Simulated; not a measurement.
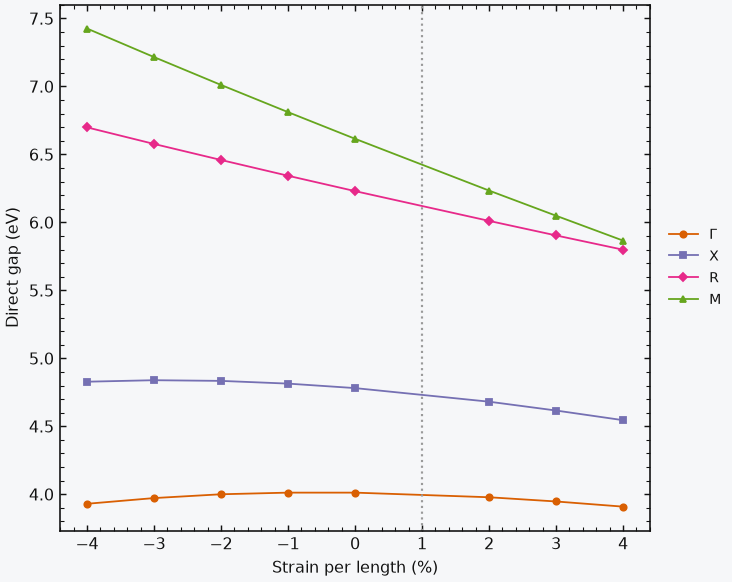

Direct gap at each named k point. The names follow the standardised cell of this lattice; in reduced coordinates of the cell that was run, X is (0, 0.5, 0), R is (0.5, 0.5, 0.5) and M is (0.5, 0.5, 0). One run is left out (dotted line).

System: cubic perovskite-type SrHfO₃, space group Pm-3m, 5 atoms in the cell, relaxed with r2SCAN; unstrained, cubic a = 4.118 Å. All lengths are scaled by the strain listed; symmetry fixes the atoms. Points keep the names and reduced coordinates of the unstrained primitive cell. PBE, built-in PAW set, no spin polarisation, no spin-orbit coupling, 6×6×6 k mesh, 420 eV cutoff, Fermi-Dirac smearing of 0.02 eV.

| strain | Γ (eV) | X (eV) | R (eV) | M (eV) |
| --- | --- | --- | --- | --- |
| −4 % | 3.93 | 4.83 | 6.70 | 7.43 |
| −3 % | 3.97 | 4.84 | 6.58 | 7.22 |
| −2 % | 4.00 | 4.83 | 6.46 | 7.01 |
| −1 % | 4.01 | 4.81 | 6.34 | 6.81 |
| 0 % | 4.01 | 4.78 | 6.23 | 6.61 |
| +2 % | 3.98 | 4.68 | 6.01 | 6.23 |
| +3 % | 3.95 | 4.62 | 5.90 | 6.05 |
| +4 % | 3.91 | 4.54 | 5.80 | 5.87 |

Question: Estimate the values at +1 %.

Answer: Fits through the other points give 4.00 eV at Γ (a parabola), 4.74 eV at X (a parabola), 6.13 eV at R (a straight line) and 6.42 eV at M (a parabola). The run itself gives 4.00, 4.74, 6.12 and 6.42 eV, within 0.01 eV of the estimates.

The smallest gap over all k points computed is 3.93, 3.97, 3.93, 3.87, 3.82, 3.76, 3.70, 3.63 and 3.57 eV in turn; it lies up to 0.34 eV under the lowest value plotted. Spin-orbit coupling is left out, which matters for Hf. LDA, GGA and most meta-GGA functionals understate gaps. SrHfO3 is cubic only at high temperature; at room temperature it is distorted.

Timing: 9 timed runs behind this (PBE single point; inputs of 5 atoms) took 1.5 to 2 s of wall time each (median 1.8 s), on 2 threads of AMD EPYC 7R13 (Zen 3). Launch command of the longest: `dft run input.yaml --threads 2 --pin off --max-ram 29491MiB --backend cpu --events-out ev --progress --plain --runs-dir out`. The hosts were shared with other jobs. The program was a development build.
